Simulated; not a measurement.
System: BeSe, space group F-43m (No. 216) (cell built by us, not taken from a database).

Starting cell:
```xyz
2
Lattice="0.0000 2.5890 2.5890 2.5890 0.0000 2.5890 2.5890 2.5890 0.0000" Properties=species:S:1:pos:R:3 pbc="T T T"
Be    1.2945    1.2945    1.2945
Se    2.5890    2.5890    2.5890
```

Computed with an electronic-structure code: harmonic phonon frequencies at the irreducible points of a q mesh with atoms at rest in the given cell, q in fractions of the reciprocal cell vectors, no long-range term at q = 0, imaginary frequencies are negative, the first points where there are many; plane waves with PAW datasets. Level: PBE, no spin polarisation.

```json
{"setting": "wave cutoff", "value": "420 eV"}
{"setting": "k mesh", "value": "8×8×8"}
{"setting": "occupations", "value": "fixed"}
{"setting": "pressure", "value": "0 GPa"}
{"setting": "phonon method", "value": "linear response"}
{"setting": "q mesh", "value": "4×4×4"}
```

What does the calculation give for the phonon frequencies at several wave vectors (in fractions of the reciprocal vectors of the given cell)?

No frequency is imaginary, so the structure is stable to these displacements at the wave vectors computed. The highest mode among the wave vectors computed lies at 596.5 cm⁻¹, at (0 −0.5 −0.5) (at the zone centre itself the field of polar modes is left out).

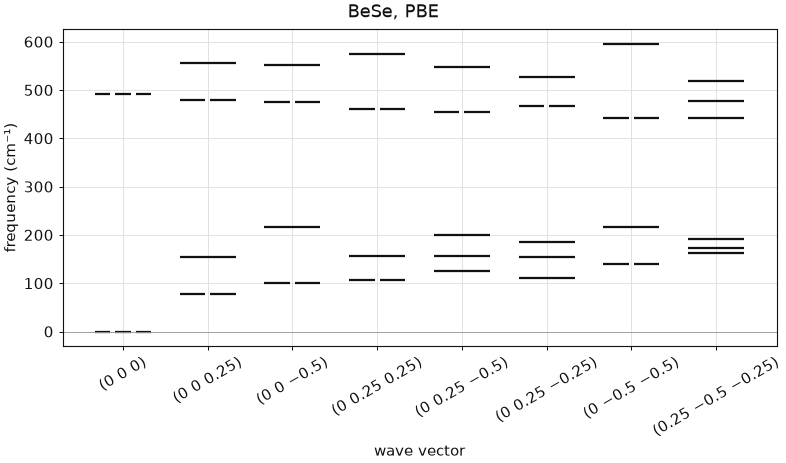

Imaginary frequencies are drawn as negative.

Time and hardware: the PBE phonon run behind this took 1.8 min of wall time on one thread of AMD EPYC 9R45 (Zen 5), with a peak memory of 0.9 GiB. Launch command: `dft run input.yaml --threads 1 --pin off --max-ram 2560MiB --backend cpu --events-out ev --progress --plain --runs-dir out`. The host was shared, and the program was a development build.
